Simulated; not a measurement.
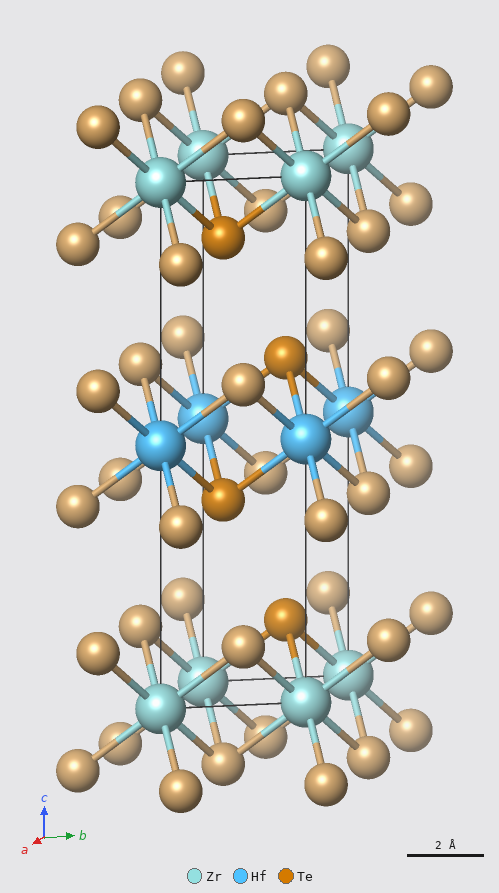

Crystal structure, ball-and-stick style, seen slightly off an axis. Atoms at the boundary of the conventional unit cell (the box) are drawn once for each face, edge or corner they touch. Bonded neighbours in the next cells are drawn too, in fainter colours.

HfZrTe4, space group P-3m1 (No. 164), a = 3.973 Å, b = 3.973 Å, c = 14.252 Å, α = 90.00°, β = 90.00°, γ = 120.00°. The structure comes from a structure type filled with these elements by a generator (whether the compound takes this form wasn't checked). Earlier steps of the study, as a rule a relaxation of our own, may have changed the cell and positions, so they can lie some per cent off the listed ones. It was run through an electronic-structure code as a DFT input.

This one geometry was computed with an electronic-structure code (DFT, plane waves, PAW) at three levels of theory: LDA, PBE and r2SCAN.

Which level gives the highest pressure at this volume, and what does that say about its equilibrium volume?

Highest: PBE (0.0 GPa) and r2SCAN (-0.1 GPa), which points to the largest equilibrium volume. Lowest, with the smallest volume: LDA (-4.2 GPa). Levels within 0.5 GPa of each other can't be told apart.

How does the band gap change with the level of theory?

All levels give a metal.

Collect the results in a table.

| level | cutoff (eV) | k-mesh of the run's cell | gap (eV) | pressure (GPa) |
| --- | --- | --- | --- | --- |
| LDA | 420 | 12×12×4 | metal | -4.2 |
| PBE | 420 | 12×12×4 | metal | 0.0 |
| r2SCAN | 500 | 12×12×4 | metal | -0.1 |

Gaps are taken on the k-mesh, the band path or extra points of each run.

Wall times with 6 atoms in the input: PBE single point, 90 s; LDA single point, 90 s; r2SCAN single point, 2.7 min. They ran on 4 threads of Arm Neoverse N1. Launch command: `dft run input.yaml --threads 4 --pin off --max-ram 8192MiB --backend cpu --events-out ev --progress --plain --runs-dir out`. Each time covers all that its run computed. The hosts were shared, so the times are rough. The program was a development build.
